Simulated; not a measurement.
```cif
data_structure
_symmetry_space_group_name_H-M 'P 1'
_symmetry_Int_Tables_number 1
_cell_length_a 6.2593
_cell_length_b 6.2593
_cell_length_c 6.2593
_cell_angle_alpha 90.000
_cell_angle_beta 90.000
_cell_angle_gamma 90.000
_cell_volume 245.24
loop_
_atom_site_label
_atom_site_type_symbol
_atom_site_fract_x
_atom_site_fract_y
_atom_site_fract_z
_atom_site_occupancy
Sb1 Sb 0.50000 0.00000 0.00000 1
Sb2 Sb 0.00000 0.50000 0.00000 1
Sb3 Sb 0.00000 0.00000 0.50000 1
Sb4 Sb 0.50000 0.50000 0.50000 1
Th1 Th 0.00000 0.00000 0.00000 1
Th2 Th 0.50000 0.50000 0.00000 1
Th3 Th 0.50000 0.00000 0.50000 1
Th4 Th 0.00000 0.50000 0.50000 1
```

Space group Fm-3m; built by placing these elements on a known structure type; computed pressure about 5 GPa in this cell; computed without spin polarisation.

Method: DFT, PAW plane waves, PBE.

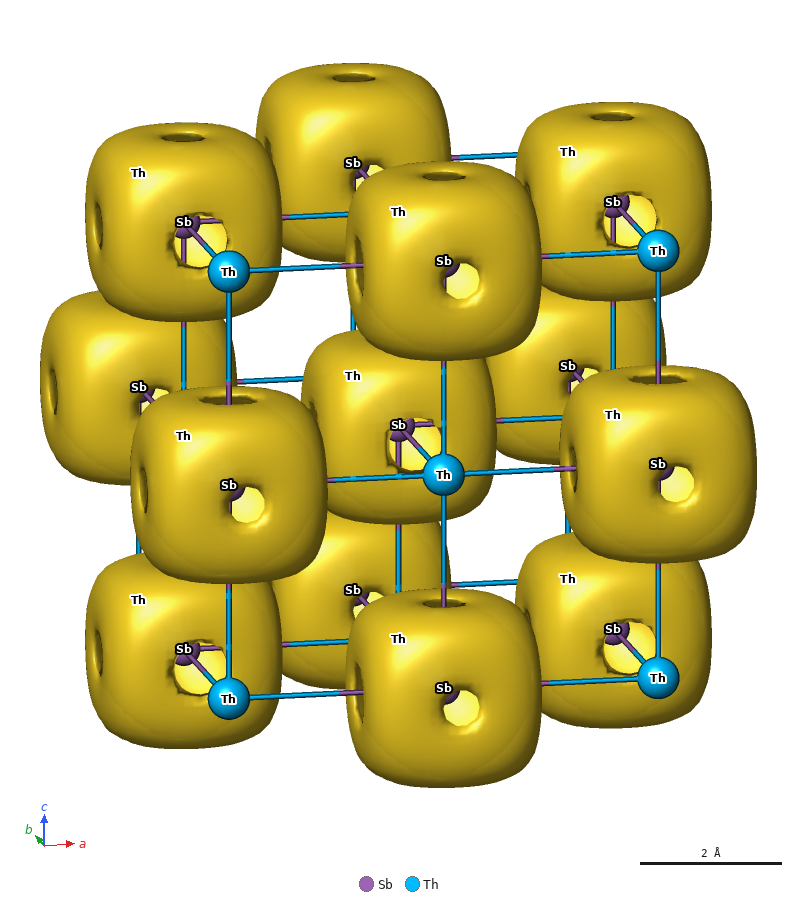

ThSb. Isosurface of the ELF at 0.55 (yellow), seen slightly off an axis. Core shells and regions of very low density are left out. Sticks mark near contacts.

In a PAW calculation such maps are meaningful between the atoms, not at the nuclei.

Question: Where are the electrons localised?

Answer: The surface consists of four regions wrapped around Sb (the valence shell of each), counted in one cell of 8 atoms. Regions shared between cells count once.

Values along some short contacts:
Th–Sb (3.13 Å): the ELF peaks at about 0.55 in the valence shell of Sb, 1.3 Å from its nucleus, and drops to about 0.25 between the two atoms; no shared electron pair shows on this line.

Cost: the run behind this (2 atoms in its input) took 15 s of wall time on one thread of Intel Xeon Platinum 8488C (Sapphire Rapids), with a peak memory of 0.48 GiB. Launch command: `dft run input.yaml --threads 1 --pin off --max-ram 2560MiB --backend cpu --events-out ev --progress --plain --runs-dir out`. The host was shared with other jobs. The program was a development build.
